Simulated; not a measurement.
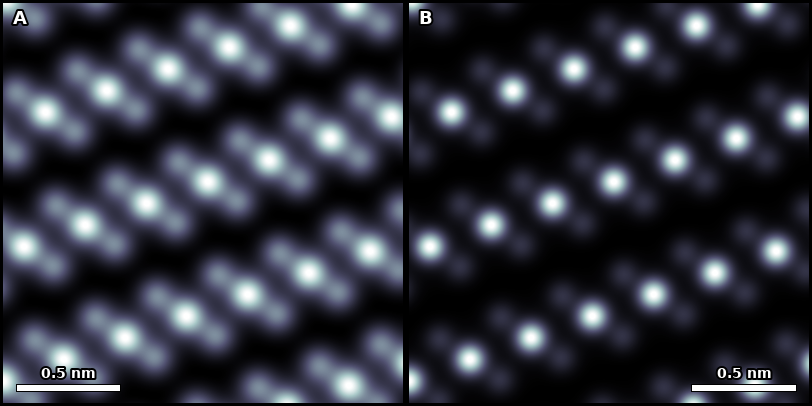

Two simulated images of the same area of ZrS$_{2}$ (P-3m1, No. 164) along [100], with a probe of 1.19 Å. One is incoherent Z contrast (Z^1.7 per atom), the other the projected potential of neutral atoms blurred by the probe (iDPC-like, thin sample). Brightness is counted from the darkest point of the image. Structure used: the input geometry of a calculation; the starting structure was generated, so it need not be a known form of this composition.

> Which panel is which, and how can one tell?

B is the Z-contrast image and A the potential image. The columns of 1 S per repeat reach about 22 % of the brightest peak (1 Zr) in B but about 55 % in A, mainly since the potential grows much more slowly with atomic number.

The HSE06 single point behind this (3 atoms in its input) needed 17 s of wall time on 4 threads of Arm Neoverse N1, with a peak memory of 1 GiB. The host was shared, and the program was a development build.
